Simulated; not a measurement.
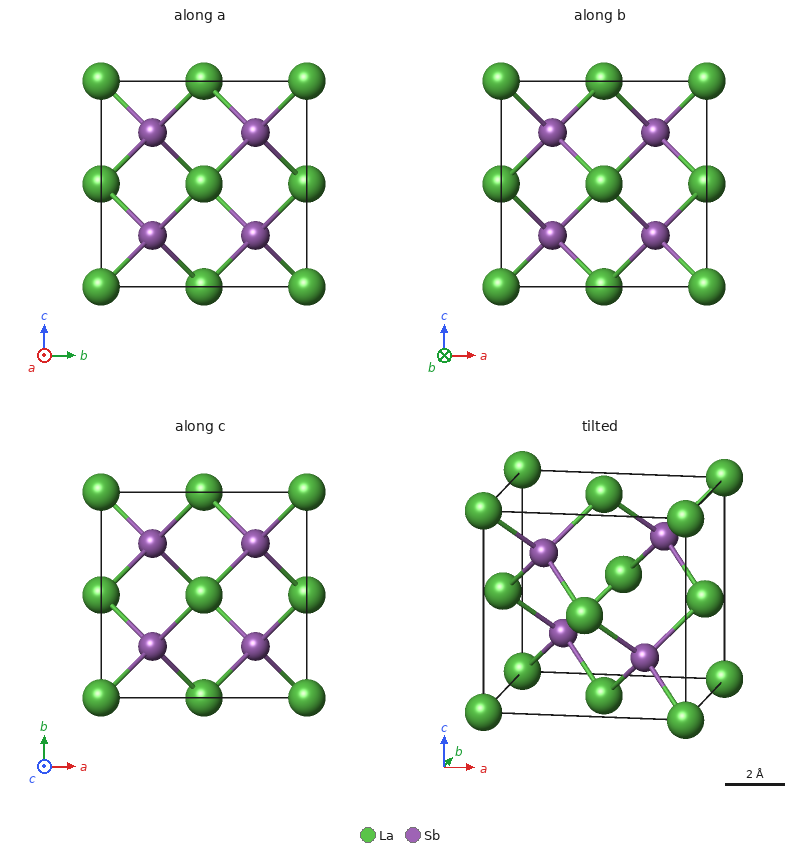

The image is a ball-and-stick drawing of a crystal, viewed along the a axis, along the b axis, along the c axis and slightly off an axis. The conventional unit cell is outlined; an atom on or near a face, edge or corner is repeated at each equivalent position.

Lattice parameters: a = 7.086 Å, b = 7.086 Å, c = 7.086 Å, α = 90.00°, β = 90.00°, γ = 90.00°.

### Record the structure as a table of Wyckoff sites.

Space group F-43m (No. 216).
| atom | site | x | y | z |
| --- | --- | --- | --- | --- |
| La | 4a | 0.0000 | 0.0000 | 0.0000 |
| Sb | 4d | 0.2500 | 0.2500 | 0.7500 |

The starting point was a structure type filled with these elements by a generator (whether the compound takes this form wasn't checked). Earlier steps of the study may have refined or changed the cell and positions. It went into a calculation with the program.

Time and hardware: a run of the PBE single point behind this (2 atoms in its input) took 0.63 s on 2 threads (processor not recorded). The program was a development build.
